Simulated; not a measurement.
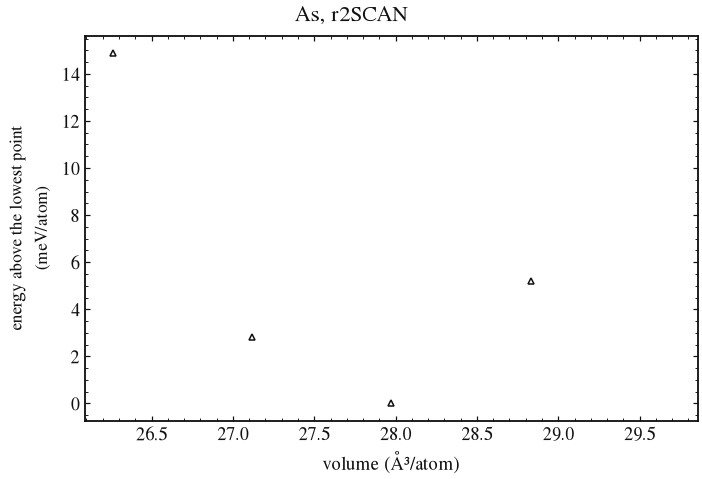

The plot gives the computed energy above the lowest point against volume for As, space group Fd-3m (No. 227) (one of a set of cubic test structures, which need not be the stable phase).

Calculation (development build): equation of state of a cubic crystal from periodic Kohn-Sham density functional theory without spin, third-order Birch-Murnaghan fit to the free energies; pressure of the converged LAPW basis. Level: r2SCAN.

```json
{"setting": "structure type", "value": "diamond"}
{"setting": "atoms in cell", "value": "2"}
{"setting": "space group number", "value": "227"}
{"setting": "lattice centring", "value": "face-centred primitive"}
{"setting": "k mesh", "value": "10×10×10"}
{"setting": "occupation method", "value": "Fermi–Dirac"}
{"setting": "occupation width", "value": "0.1 eV"}
{"setting": "datasets", "value": "all-electron LAPW"}
{"setting": "density tolerance", "value": "1e-09 eV"}
{"setting": "bands", "value": "28"}
{"setting": "nucleus", "value": "point"}
{"setting": "search for lower states", "value": "default"}
```

The point at volume 29.69 Å³/atom is left out of the plot. What does the calculation give there?

```tsv
volume (Å³/atom)	energy above the lowest point (meV/atom)
29.69	17.4
```

Keep in mind: cubic model structure, not the ambient form.
